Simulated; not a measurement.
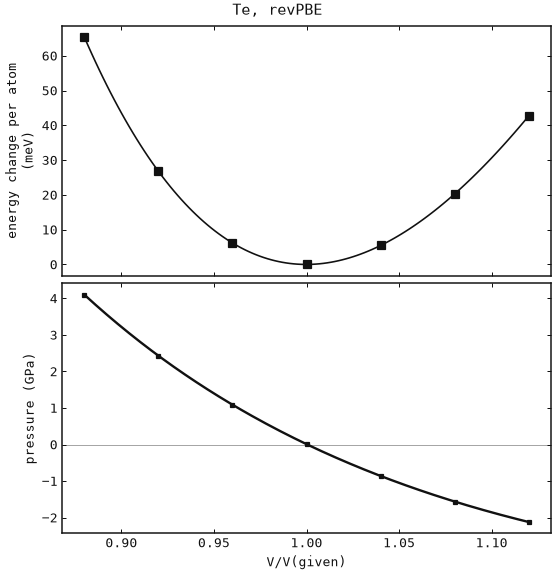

How it was computed, with an electronic-structure code: plane-wave DFT, scalar-relativistic PAW made under PBE with cores redone for the functional, no dispersion; the given relaxed cell is scaled uniformly, energy at zero smearing counts from the unscaled cell, pressure at the given Fermi-Dirac smearing is positive in compression. Level: revPBE, no spin polarisation.

| setting | value |
| --- | --- |
| wave cutoff | 420 eV |
| smearing width | 0.1 eV |
| k mesh | 9×9×9 |

Starting cell:
```yaml
crystal:
  lattice:
    - [0.00000, 3.62711, 3.62711]
    - [3.62711, 0.00000, 3.62711]
    - [3.62711, 3.62711, 0.00000]
  atoms:
    - { symbol: Te, position: [0.12500, 0.12500, 0.12500] }
    - { symbol: Te, position: [0.87500, 0.87500, 0.87500] }
```

Caption: Energy change per atom and pressure against V/V(given) for Te, space group Fd-3m (No. 227).

V(given) is 47.72 Å³/atom.

A third-order Birch–Murnaghan fit gives V0 = 47.71 Å³/atom, B0 = 24.3 GPa and B′ = 4.4. The energy change per atom is 65.34 meV at V/V(given) 0.88 and 42.69 meV at 1.12; the lowest computed point is at V/V(given) 1.00 (0.00 meV). The pressure falls from 4.10 GPa at V/V(given) 0.88 to −2.12 GPa at 1.12, and changes sign near 1.00.

Timing: 7 timed runs behind this (revPBE equation of state; inputs of 2 atoms) took 0.71 to 0.98 s of wall time each (median 0.83 s), on 2 threads (processor not recorded). The program was a development build.
